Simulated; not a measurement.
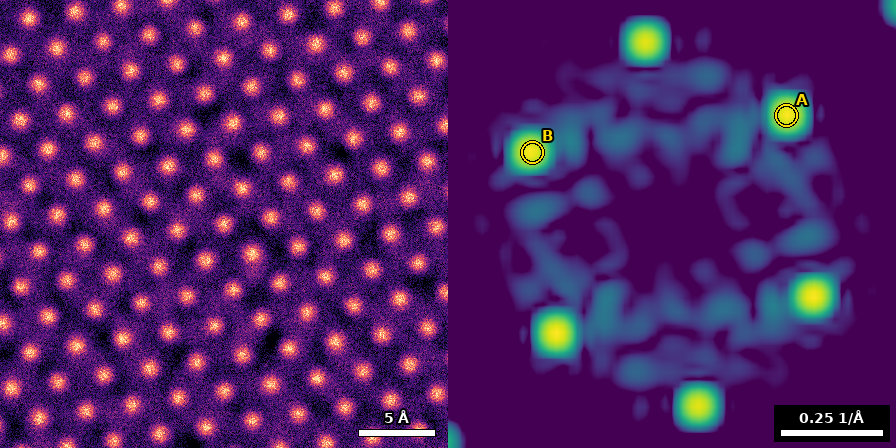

HAADF-like image of IrO$_{2}$ (P4_2/mnm, No. 136) along [100]. Simulated incoherent Z contrast: every atom adds Z^1.7 spread by a probe of 0.87 Å full width; channelling and multiple scattering are left out. The display is stretched by a gamma of 0.65; percentages refer to the linear signal. Shot noise and the speckle of an amorphous layer were added. Structure used: the end point of a relaxation (final pressure about 5 GPa) with the program, DFT, PAW plane waves, lda+U, spin-orbit; the starting structure was generated, so it need not be a known form of this composition.

The right panel is the modulus of the image's Fourier transform on a logarithmic scale.

a = 4.426 Å, b = 4.426 Å, c = 3.128 Å, α = 90.00°, β = 90.00°, γ = 90.00°

Q: Index the marked spots and give their plane spacings (the zone axis points at the viewer; indices equivalent by symmetry, or all signs reversed, are as good).

A: (0 -1 1), d = 2.55 Å; B: (0 -1 -1), d = 2.55 Å. A and B enclose 109°, and every spot obeys the zone law hu + kv + lw = 0 for [100].

The run behind this (6 atoms in its input) took 2.6 min on 2 threads (processor not recorded). The command was `dft run input.yaml --threads 2 --pin off --max-ram 2560MiB --backend cpu --events-out ev --progress --plain --runs-dir out`. The program was a development build.
